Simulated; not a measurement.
Run report: Si₉₆C₉₅ (charge −1), single-point calculation (part 3 of 3)

Si₉₆C₉₅ (defect cell, 191 atoms in the cell, total charge −1); DFT, r2SCAN, PAW, plane waves; cutoff 500 eV, 1×1×1 k-mesh, Fermi–Dirac smearing of 0.01 eV.

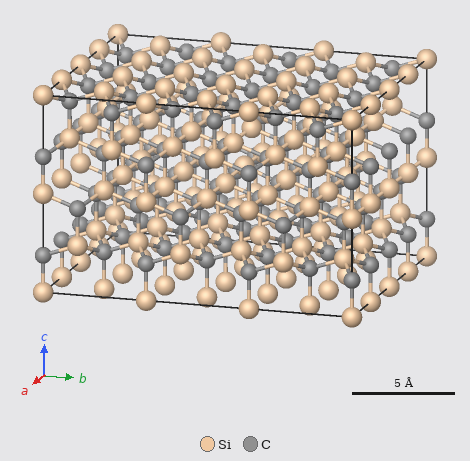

Figure 1. The structure (ball-and-stick view of the cell of the calculation, seen slightly off an axis).

Input
```yaml
crystal:
  lattice:
    - [12.312272, 0.000000, 0.000000]
    - [0.000000, 15.994110, 0.000000]
    - [0.000000, 0.000000, 10.075947]
  atoms:
    - { symbol: Si, position: [0.999881, 0.999875, 0.500210] }
    - { symbol: Si, position: [0.249909, 0.999935, 0.500182] }
    - { symbol: Si, position: [0.124904, 0.166737, 0.500303] }
    - { symbol: Si, position: [0.999988, 0.333371, 0.500198] }
    - { symbol: Si, position: [0.499841, 0.999943, 0.500159] }
    - { symbol: Si, position: [0.374870, 0.166916, 0.500173] }
    - { symbol: Si, position: [0.249915, 0.333704, 0.500752] }
    - { symbol: Si, position: [0.125473, 0.499672, 0.500877] }
    - { symbol: Si, position: [0.000157, 0.666287, 0.500274] }
    - { symbol: Si, position: [0.749843, 0.999897, 0.500206] }
    - { symbol: Si, position: [0.624788, 0.166757, 0.500287] }
    - { symbol: Si, position: [0.499769, 0.333766, 0.500759] }
    - { symbol: Si, position: [0.374896, 0.499771, 0.511469], spin: 0.25 }
    - { symbol: Si, position: [0.250402, 0.666157, 0.500870] }
    - { symbol: Si, position: [0.125007, 0.833044, 0.500349] }
    - { symbol: Si, position: [0.874854, 0.166688, 0.500177] }
    - { symbol: Si, position: [0.749707, 0.333385, 0.500207] }
    - { symbol: Si, position: [0.624314, 0.499680, 0.500809] }
    - { symbol: Si, position: [0.499379, 0.666196, 0.500802] }
    - { symbol: Si, position: [0.374891, 0.833020, 0.500250] }
    - { symbol: Si, position: [0.874886, 0.499825, 0.500482] }
    - { symbol: Si, position: [0.749618, 0.666285, 0.500270] }
    - { symbol: Si, position: [0.624750, 0.833072, 0.500314] }
    - { symbol: Si, position: [0.874881, 0.833026, 0.500237] }
    - { symbol: Si, position: [0.999895, 0.111094, 0.250246] }
    - { symbol: Si, position: [0.249874, 0.111097, 0.250251] }
    - { symbol: Si, position: [0.125071, 0.277963, 0.250298] }
    - { symbol: Si, position: [0.000133, 0.444457, 0.250374] }
    - { symbol: Si, position: [0.499801, 0.111105, 0.250238] }
    - { symbol: Si, position: [0.374831, 0.278001, 0.250225] }
    - { symbol: Si, position: [0.250329, 0.444571, 0.251281] }
    - { symbol: Si, position: [0.125132, 0.610818, 0.250309] }
    - { symbol: Si, position: [0.999928, 0.777499, 0.250308] }
    - { symbol: Si, position: [0.749759, 0.111101, 0.250247] }
    - { symbol: Si, position: [0.624597, 0.277970, 0.250293] }
    - { symbol: Si, position: [0.499333, 0.444576, 0.251260] }
    - { symbol: Si, position: [0.374857, 0.610504, 0.251322] }
    - { symbol: Si, position: [0.249994, 0.777286, 0.250383] }
    - { symbol: Si, position: [0.124899, 0.944205, 0.250266] }
    - { symbol: Si, position: [0.874833, 0.277857, 0.250177] }
    - { symbol: Si, position: [0.749591, 0.444439, 0.250331] }
    - { symbol: Si, position: [0.624561, 0.610808, 0.250293] }
    - { symbol: Si, position: [0.499707, 0.777297, 0.250350] }
    - { symbol: Si, position: [0.374849, 0.944184, 0.250223] }
    - { symbol: Si, position: [0.874853, 0.610893, 0.250325] }
    - { symbol: Si, position: [0.749761, 0.777503, 0.250302] }
    - { symbol: Si, position: [0.624789, 0.944223, 0.250260] }
    - { symbol: Si, position: [0.874835, 0.944271, 0.250263] }
    - { symbol: Si, position: [0.124856, 0.055513, 0.750172] }
    - { symbol: Si, position: [0.999942, 0.222279, 0.750054] }
    - { symbol: Si, position: [0.374843, 0.055648, 0.750170] }
    - { symbol: Si, position: [0.250226, 0.222836, 0.750234] }
    - { symbol: Si, position: [0.125269, 0.389043, 0.749789] }
    - { symbol: Si, position: [0.000738, 0.555280, 0.750314] }
    - { symbol: Si, position: [0.624805, 0.055563, 0.750152] }
    - { symbol: Si, position: [0.499378, 0.222908, 0.750244] }
    - { symbol: Si, position: [0.374694, 0.394458, 0.746688], spin: 0.25 }
    - { symbol: Si, position: [0.256381, 0.552530, 0.746937], spin: 0.25 }
    - { symbol: Si, position: [0.125421, 0.721363, 0.750317] }
    - { symbol: Si, position: [0.999880, 0.888601, 0.750204] }
    - { symbol: Si, position: [0.874811, 0.055499, 0.750166] }
    - { symbol: Si, position: [0.749668, 0.222299, 0.750078] }
    - { symbol: Si, position: [0.624297, 0.389070, 0.749797] }
    - { symbol: Si, position: [0.493443, 0.552709, 0.746923], spin: 0.25 }
    - { symbol: Si, position: [0.374854, 0.721614, 0.749845] }
    - { symbol: Si, position: [0.249854, 0.888612, 0.750122] }
    - { symbol: Si, position: [0.874814, 0.388977, 0.750014] }
    - { symbol: Si, position: [0.748948, 0.555326, 0.750249] }
    - { symbol: Si, position: [0.624330, 0.721443, 0.750294] }
    - { symbol: Si, position: [0.499839, 0.888641, 0.750109] }
    - { symbol: Si, position: [0.874852, 0.721770, 0.750258] }
    - { symbol: Si, position: [0.749806, 0.888618, 0.750202] }
    - { symbol: Si, position: [0.999886, 0.999855, 0.000121] }
    - { symbol: Si, position: [0.249899, 0.999846, 0.000082] }
    - { symbol: Si, position: [0.124985, 0.166750, 0.000023] }
    - { symbol: Si, position: [0.000087, 0.333475, 0.999940] }
    - { symbol: Si, position: [0.499810, 0.999863, 0.000080] }
    - { symbol: Si, position: [0.374844, 0.166871, 0.000111] }
    - { symbol: Si, position: [0.250401, 0.333632, 0.999563] }
    - { symbol: Si, position: [0.125470, 0.500117, 0.999633] }
    - { symbol: Si, position: [0.000079, 0.666341, 0.000184] }
    - { symbol: Si, position: [0.749811, 0.999871, 0.000116] }
    - { symbol: Si, position: [0.624696, 0.166767, 0.000022] }
    - { symbol: Si, position: [0.499262, 0.333634, 0.999568] }
    - { symbol: Si, position: [0.374843, 0.499912, 0.000056] }
    - { symbol: Si, position: [0.249959, 0.665942, 0.999668] }
    - { symbol: Si, position: [0.124964, 0.832968, 0.000081] }
    - { symbol: Si, position: [0.874837, 0.166706, 0.000054] }
    - { symbol: Si, position: [0.749591, 0.333479, 0.999931] }
    - { symbol: Si, position: [0.624241, 0.500118, 0.999623] }
    - { symbol: Si, position: [0.499778, 0.665955, 0.999643] }
    - { symbol: Si, position: [0.374866, 0.832863, 0.999981] }
    - { symbol: Si, position: [0.874834, 0.499949, 0.999982] }
    - { symbol: Si, position: [0.749610, 0.666343, 0.000162] }
    - { symbol: Si, position: [0.624752, 0.832992, 0.000083] }
    - { symbol: Si, position: [0.874855, 0.833050, 0.000141] }
    - { symbol: C, position: [0.999865, 0.999883, 0.187657] }
    - { symbol: C, position: [0.249852, 0.999886, 0.187623] }
    - { symbol: C, position: [0.124858, 0.166625, 0.187565] }
    - { symbol: C, position: [0.999882, 0.333265, 0.187494] }
    - { symbol: C, position: [0.499828, 0.999897, 0.187621] }
    - { symbol: C, position: [0.374828, 0.166619, 0.187660] }
    - { symbol: C, position: [0.249917, 0.333393, 0.187491] }
    - { symbol: C, position: [0.125060, 0.499867, 0.187524] }
    - { symbol: C, position: [0.999880, 0.666487, 0.187741] }
    - { symbol: C, position: [0.749821, 0.999890, 0.187643] }
    - { symbol: C, position: [0.624806, 0.166641, 0.187557] }
    - { symbol: C, position: [0.499751, 0.333391, 0.187485] }
    - { symbol: C, position: [0.374856, 0.499874, 0.187839] }
    - { symbol: C, position: [0.249987, 0.666382, 0.187592] }
    - { symbol: C, position: [0.124916, 0.833137, 0.187636] }
    - { symbol: C, position: [0.874839, 0.166588, 0.187585] }
    - { symbol: C, position: [0.749805, 0.333261, 0.187481] }
    - { symbol: C, position: [0.624647, 0.499822, 0.187565] }
    - { symbol: C, position: [0.499709, 0.666376, 0.187568] }
    - { symbol: C, position: [0.374843, 0.833146, 0.187545] }
    - { symbol: C, position: [0.874864, 0.499843, 0.187549] }
    - { symbol: C, position: [0.749809, 0.666486, 0.187725] }
    - { symbol: C, position: [0.624783, 0.833151, 0.187617] }
    - { symbol: C, position: [0.874851, 0.833171, 0.187686] }
    - { symbol: C, position: [0.999770, 0.999820, 0.687701] }
    - { symbol: C, position: [0.249836, 0.999889, 0.687665] }
    - { symbol: C, position: [0.124911, 0.166501, 0.687721] }
    - { symbol: C, position: [0.999743, 0.333243, 0.687635] }
    - { symbol: C, position: [0.499821, 0.999905, 0.687646] }
    - { symbol: C, position: [0.374816, 0.166671, 0.687578] }
    - { symbol: C, position: [0.249581, 0.333326, 0.687520] }
    - { symbol: C, position: [0.125017, 0.499738, 0.687699] }
    - { symbol: C, position: [0.999943, 0.666471, 0.687674] }
    - { symbol: C, position: [0.749867, 0.999834, 0.687695] }
    - { symbol: C, position: [0.624705, 0.166552, 0.687696] }
    - { symbol: C, position: [0.499911, 0.333425, 0.687557] }
    - { symbol: C, position: [0.250111, 0.666560, 0.687635] }
    - { symbol: C, position: [0.124743, 0.833116, 0.687759] }
    - { symbol: C, position: [0.874799, 0.166560, 0.687662] }
    - { symbol: C, position: [0.749828, 0.333268, 0.687633] }
    - { symbol: C, position: [0.624667, 0.499776, 0.687568] }
    - { symbol: C, position: [0.499631, 0.666640, 0.687581] }
    - { symbol: C, position: [0.374853, 0.833262, 0.687673] }
    - { symbol: C, position: [0.874865, 0.500097, 0.687804] }
    - { symbol: C, position: [0.749757, 0.666492, 0.687650] }
    - { symbol: C, position: [0.624936, 0.833165, 0.687721] }
    - { symbol: C, position: [0.874841, 0.833061, 0.687708] }
    - { symbol: C, position: [0.999852, 0.110972, 0.438304] }
    - { symbol: C, position: [0.249876, 0.111040, 0.438269] }
    - { symbol: C, position: [0.124850, 0.277619, 0.438216] }
    - { symbol: C, position: [0.999877, 0.444412, 0.438288] }
    - { symbol: C, position: [0.499828, 0.111041, 0.438248] }
    - { symbol: C, position: [0.374850, 0.277832, 0.438320] }
    - { symbol: C, position: [0.249907, 0.444308, 0.438914] }
    - { symbol: C, position: [0.125059, 0.610898, 0.438404] }
    - { symbol: C, position: [0.999917, 0.777585, 0.438315] }
    - { symbol: C, position: [0.749850, 0.110994, 0.438287] }
    - { symbol: C, position: [0.624815, 0.277660, 0.438227] }
    - { symbol: C, position: [0.499817, 0.444368, 0.438858] }
    - { symbol: C, position: [0.374901, 0.610895, 0.438988] }
    - { symbol: C, position: [0.249837, 0.777614, 0.438312] }
    - { symbol: C, position: [0.124865, 0.944302, 0.438314] }
    - { symbol: C, position: [0.874844, 0.277703, 0.438205] }
    - { symbol: C, position: [0.749906, 0.444415, 0.438267] }
    - { symbol: C, position: [0.624706, 0.610916, 0.438375] }
    - { symbol: C, position: [0.499923, 0.777640, 0.438260] }
    - { symbol: C, position: [0.374864, 0.944307, 0.438255] }
    - { symbol: C, position: [0.874896, 0.610996, 0.438321] }
    - { symbol: C, position: [0.749843, 0.777594, 0.438309] }
    - { symbol: C, position: [0.624874, 0.944318, 0.438284] }
    - { symbol: C, position: [0.874863, 0.944252, 0.438315] }
    - { symbol: C, position: [0.124852, 0.055466, 0.938280] }
    - { symbol: C, position: [0.999859, 0.222164, 0.938200] }
    - { symbol: C, position: [0.374841, 0.055542, 0.938275] }
    - { symbol: C, position: [0.249864, 0.222207, 0.938174] }
    - { symbol: C, position: [0.124912, 0.388824, 0.937963] }
    - { symbol: C, position: [0.999919, 0.555397, 0.938256] }
    - { symbol: C, position: [0.624840, 0.055485, 0.938263] }
    - { symbol: C, position: [0.499805, 0.222228, 0.938173] }
    - { symbol: C, position: [0.374835, 0.389020, 0.937868] }
    - { symbol: C, position: [0.250070, 0.555333, 0.938060] }
    - { symbol: C, position: [0.124920, 0.722015, 0.938276] }
    - { symbol: C, position: [0.999869, 0.888727, 0.938321] }
    - { symbol: C, position: [0.874853, 0.055467, 0.938273] }
    - { symbol: C, position: [0.749824, 0.222177, 0.938195] }
    - { symbol: C, position: [0.624755, 0.388834, 0.937958] }
    - { symbol: C, position: [0.499647, 0.555344, 0.937998] }
    - { symbol: C, position: [0.374855, 0.722017, 0.938013] }
    - { symbol: C, position: [0.249874, 0.888750, 0.938249] }
    - { symbol: C, position: [0.874842, 0.388790, 0.938172] }
    - { symbol: C, position: [0.749784, 0.555402, 0.938218] }
    - { symbol: C, position: [0.624807, 0.722055, 0.938232] }
    - { symbol: C, position: [0.499832, 0.888767, 0.938239] }
    - { symbol: C, position: [0.874856, 0.721988, 0.938373] }
    - { symbol: C, position: [0.749851, 0.888742, 0.938314] }
  symmetry: { detect: false }
kpoints:
  mp_grid: { grid: [1, 1, 1], shift: [0.25, 0.25, 0.25] }
hamiltonian:
  xc: r2scan
total_charge: -1
magnetization:
  spin_polarized: true
scf:
  occupations: { method: fermi_dirac, width: 0.01 }
output:
  forces: true
  eigenvalues: true
  populations: true
  charged_corrections: { epsilon: 9.7 }
  eigenstates: { kpoints: [[0.25, 0.25, 0.25]], e_range: [-6.0, 6.0], localisation: true }
```

Launch command:
```bash
dft run in.yaml --threads 8 --pin off --max-ram 118750MiB --runs-dir r --events-out ev --progress --plain --backend cuda --devices 0,
```

Results in brief

- outcome: converged
- electrons treated: 765
- free energy: −85299.9006 eV
- Fermi energy: 11.579 eV
- net moment of the cell: 3.00 μB
- largest force (length of the vector): 0.099 eV/Å
- hardware: 1 × NVIDIA GB300 Max-Q, 8 threads of Arm Neoverse-V2, 125 GiB of memory available, shared host
- wall time: 23 s (CPU time 74 s)
- peak memory: 5 GiB

The program warns: no lower state was ruled out. The k-point mesh may be coarse for a cell of this size, so the results may not be converged.
